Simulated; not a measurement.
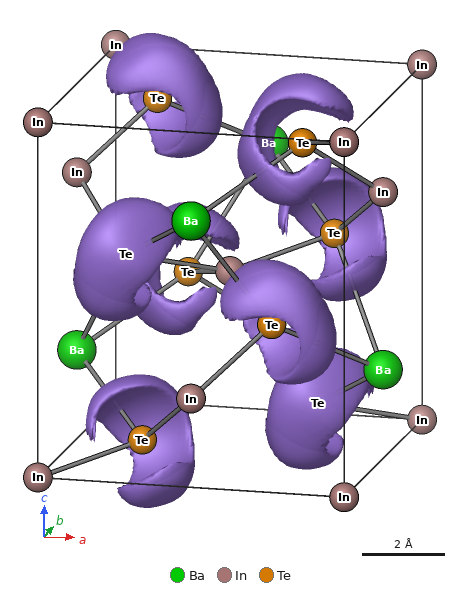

Figure. BaIn2Te4. Isosurface of the ELF at 0.7 (purple), seen slightly off an axis. Only the valence region is drawn (cores and ρ < 0.01 e/Å³ removed). Sticks mark near contacts.

Space group I-4; a cell that goes back to a database of computed crystals (as listed there, or changed since), not necessarily the ambient phase; started from the MnGa2Se4-82 prototype, which need not be the ambient phase.

Level of theory: DFT, r2SCAN+rVV10, plane waves, PAW.

In a PAW calculation such maps are meaningful between the atoms, not at the nuclei.

### What do the ELF domains correspond to?

The surface consists of eight regions wrapped around Te (the valence shell of each), counted in one cell of 14 atoms. Regions shared between cells count once. Profiles from the grid: In–Te (2.78 Å): the ELF peaks at about 0.70 in the valence shell of Te, 1.3 Å from its nucleus, and is about 0.60 at the midpoint. Ba–Te (3.53 Å): the ELF peaks at about 0.80 in the valence shell of Te, 1.3 Å from its nucleus, and drops to about 0.10 between the two atoms (no shared electron pair shows on this line).

The r2SCAN+rVV10 single point behind this (7 atoms in its input) took 61 s of wall time on 2 threads of AMD EPYC 7R13 (Zen 3), with a peak memory of 1.8 GiB. Launch command: `dft run input.yaml --threads 2 --pin off --max-ram 20275MiB --backend cpu --events-out ev --progress --plain --runs-dir out`. The host was shared, so the time is rough. The program was a development build.
